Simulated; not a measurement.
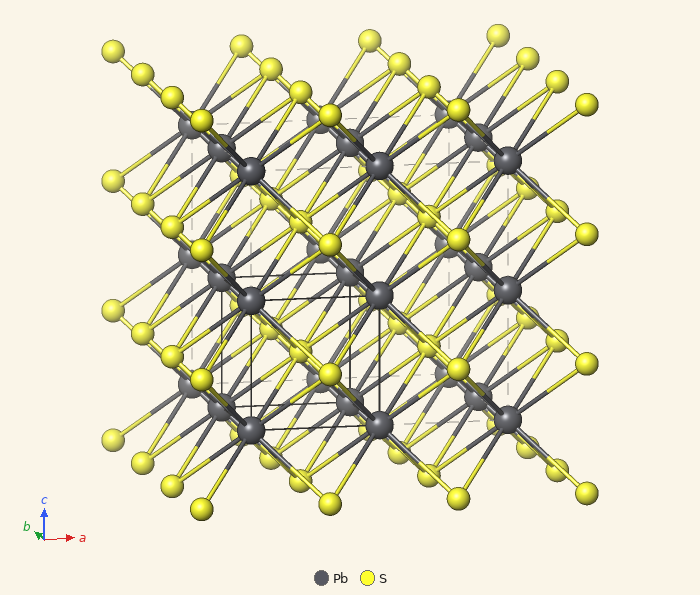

PbS (space group Pm-3m, No. 221): coordinates from a relaxation with DFT, PBE, PAW with the program's default frozen-core files, scalar-relativistic; the starting structure was generated, so it need not be a known form of this composition.

Bonds are taken as Pb–S below 3.6 Å. Atoms with one bond or none are removed and atoms with two bonds are replaced by edges, until no such atom is left.

**What kind of net remains, and which atoms are its nodes?**

A uninodal 8-connected, three-periodic net: Pb and S are 8-connected nodes.

**Which named net is it?**

It is the bcu net, known from CsCl and the body-centred cubic metals.

**Is the net interpenetrated?**

It is a single net, without interpenetration.

**Give the point symbol of each node (shortest cycle at each angle).**

Pb and S: 4^24.6^4.

Timing: the run behind this (2 atoms in its input) needed 24 s of wall time on one thread (processor not recorded). The program was a development build.
